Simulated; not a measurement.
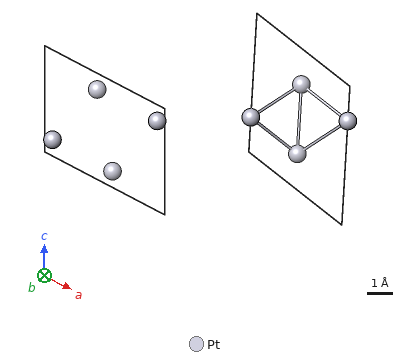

Two geometries of crystalline Pt (built on the O_12 type) (coarse preliminary run), drawn at one scale. One is the start of a relaxation, the other its converged end. A ball-and-stick model of the conventional cell (2 times the calculation's cell), seen along the b axis. Lengths and directions refer to the drawn axes.

Method: DFT PBE, scalar-relativistic, plane waves, PAW. Set-up: plane-wave cutoff 420 eV; k-point mesh 6 × 6 × 4; occupations gaussian; smearing width 0.1 eV; no spin polarisation; cell and atoms relaxed; force threshold 0.04 eV/Å; at most 70 steps.

Which of the two is the end point?

The right one is the relaxed one. Case: O type (C2/m, No. 12). The energy falls by 83350 meV per atom in 15 accepted moves (17 points after the start). Largest force component: 770 eV/Å at the start, 0.0013 eV/Å at the end. The pressure goes from 1322.46 to −0.01 GPa. The SCF was repeated twice at an unchanged geometry on a basis and grid sized afresh for the cell, which shifted the energy by 43.5 meV per atom at most. The largest moves relative to the cell, 0.77 Å, are those of Pt atoms. The drawn cell changes as follows: a 5.506 → 4.805 Å (−12.7 %), b 3.495 → 2.792 Å (−20.1 %), c 4.313 → 5.644 Å (+30.9 %), β 117.7° → 124.8°; the volume changes by −15.4 %. Among the contacts that change: Pt–Pt 1.172 → 2.822 Å, Pt–Pt 3.538 → 2.818 Å, Pt–Pt 3.495 → 2.792 Å, Pt–Pt 3.379 → 2.822 Å. New near contacts form: Pt–Pt (3.54 → 2.82 Å). The space group, which depends on the tolerance, stays C2/m (No. 12).

Run time: the PBE cell relaxation behind this (2 atoms in its input) took 15 s of wall time on one thread (processor not recorded). The program was a development build.
